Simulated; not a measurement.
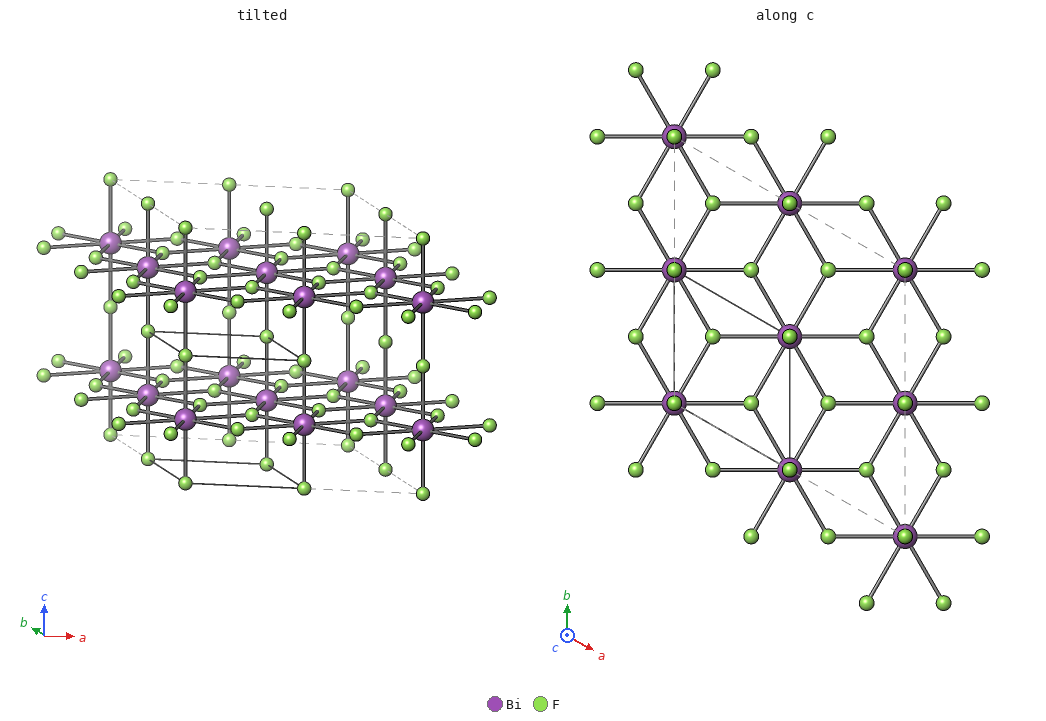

Ball-and-stick representation of a periodic structure, projected slightly off an axis and along the c axis. The picture spans 2×2×2 cells, one conventional unit cell being drawn with solid lines. Some neighbours outside the box are added.

BiF$_{3}$, space group P6/mmm (No. 191), a = 4.24 Å, b = 4.24 Å, c = 4.56 Å, α = 90.00°, β = 90.00°, γ = 120.00°.

Results below were computed with DFT PBE, spin-orbit coupling, plane waves, PAW; the settings were 420 eV cutoff, k-grid 6×6×6, Gaussian smearing of 0.02 eV, no moments seeded, so the run stays non-magnetic, spinor wavefunctions.

> Does it come out as a metal, or with a gap?

An insulator at this level, with a gap of 3.05 eV on the k-mesh (the true edges may lie between mesh points, so the gap can be somewhat smaller).

The structure comes from a random cell made by a generator, so it need not be a real form of the compound. Earlier steps of the study may have refined or changed the cell and positions. It was run through an electronic-structure code as a DFT input.

Cost: the run behind this (4 atoms in its input, 2 SCF iterations) took 33 s on one thread of Arm Neoverse V1, with a peak memory of 0.44 GiB. The host was shared, so the time is rough. The program was a development build.
